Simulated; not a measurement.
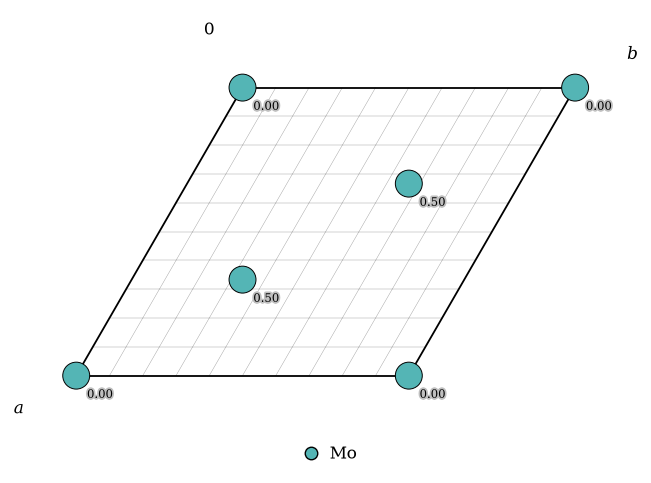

Plan of a unit cell projected along c (a down the page, b across); the numbers are heights as fractions of c, and atoms on the cell's edges are repeated. The grid marks tenths of a and b. Source: the geometry relaxed with DFT, RPBE, plane waves (420 eV) with PAW, scalar-relativistic; the starting structure was generated, so it need not be a known form of this composition. Symmetry computed with spglib at a tolerance of 0.002 Å; standard conventional cell.

a = 4.691 Å, b = 4.691 Å, c = 2.575 Å, α = 90.00°, β = 90.00°, γ = 120.00°.

Question: What does the cell contain?

Answer: 3 Mo: Mo, Z = 3.

Question: Which space group?

Answer: P6/mmm, No. 191, primitive hexagonal.

Question: Give the independent sites, coordinates to two places.

Answer:
```csv
atom,site,symmetry,x,y,z
Mo,1a,6/mmm,0.00,0.00,0.00
Mo,2d,-6m2,0.33,0.67,0.50
```

The RPBE relaxation behind this (3 atoms in its input) took 11 s on 2 threads of Arm Neoverse V2. Launch command: `dft run input.yaml --threads 2 --pin off --max-ram 5120MiB --backend cpu --events-out ev --progress --plain --runs-dir out`. The host was shared, and the program was a development build.
